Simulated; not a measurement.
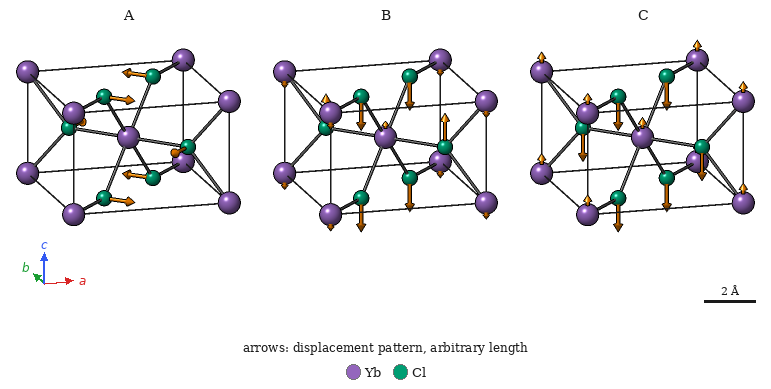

Modes of crystalline YbCl2 (a generated structure), space group Pnnm (No. 58), at the zone centre. The orange arrows are the displacements of the atoms (eigenvector over the root of the mass), of arbitrary overall length and sign. Style: ball-and-stick. Shown: the cell of the calculation, slightly off an axis.

These are results of DFT PBE, scalar-relativistic, plane waves, PAW, not measurements.

Frequencies are those without the non-analytic (LO–TO) term.

Q: Give the symmetry species and the selection rules of each.

A: A is B₁g, Raman-active by symmetry (104 cm⁻¹). B is A_u, silent by symmetry (neither infrared- nor Raman-active) (165 cm⁻¹). C is B₁u, infrared-active by symmetry (145 cm⁻¹). The crystal has a centre of inversion, so no mode is both.

Limits of the set-up: 4f states are treated without a Hubbard U.

Run time: the PBE phonon run behind this took 5.9 min (wall time) on 4 threads of Arm Neoverse V1, with a peak memory of 2.6 GiB. The host was shared, so the time is rough. The program was a development build.
